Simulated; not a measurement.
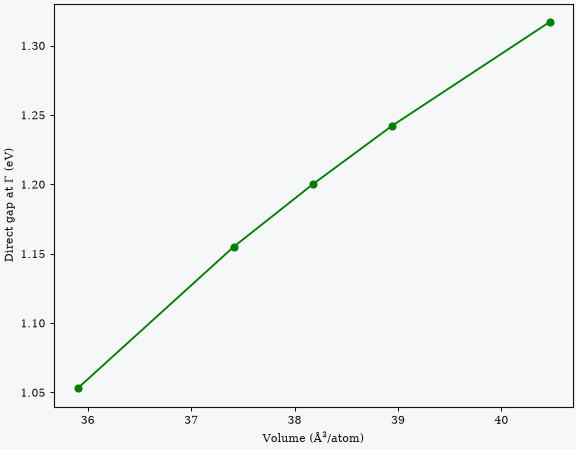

Direct gap at Γ.

System: CsCl-type BaTe, space group Pm-3m, 2 atoms in the cell. The cell is scaled uniformly. PBE, all-electron LAPW, no spin polarisation, no spin-orbit coupling, 9×9×9 k mesh, Fermi-Dirac smearing of 0.05 eV.

### How does this gap move from 35.90 Å³/atom to 40.47 Å³/atom?

Γ rises by 0.27 eV.

### What is the deformation potential dE/d ln V?

A straight line against ln V has a slope of +2.2 eV at Γ.

The values:
```csv
volume,Γ (eV),pressure (GPa)
35.90 Å³/atom,1.05,2.3
37.41 Å³/atom,1.16,0.7
38.18 Å³/atom,1.20,0.0
38.94 Å³/atom,1.24,−0.6
40.47 Å³/atom,1.32,−1.6
```

The smallest gap over all k points computed is 0.79, 0.88, 0.92, 0.96 and 1.03 eV in turn; it lies up to 0.29 eV under the lowest value plotted. Spin-orbit coupling is left out, which matters for Ba and Te. LDA, GGA and most meta-GGA functionals understate gaps. The usual form of BaTe is rocksalt. A mesh with an odd division misses points of the zone boundary, where a smaller gap can lie.

Run times: 5 timed runs behind this (inputs of 2 atoms) needed 7.3 to 14 s of wall time each (median 7.5 s), on one thread of Arm Neoverse V1. Launch command: `dft run input.yaml --threads 1 --pin off --max-ram 2048MiB --backend cpu --events-out ev --progress --plain --runs-dir out`. The hosts were shared with other jobs. The program was a development build.
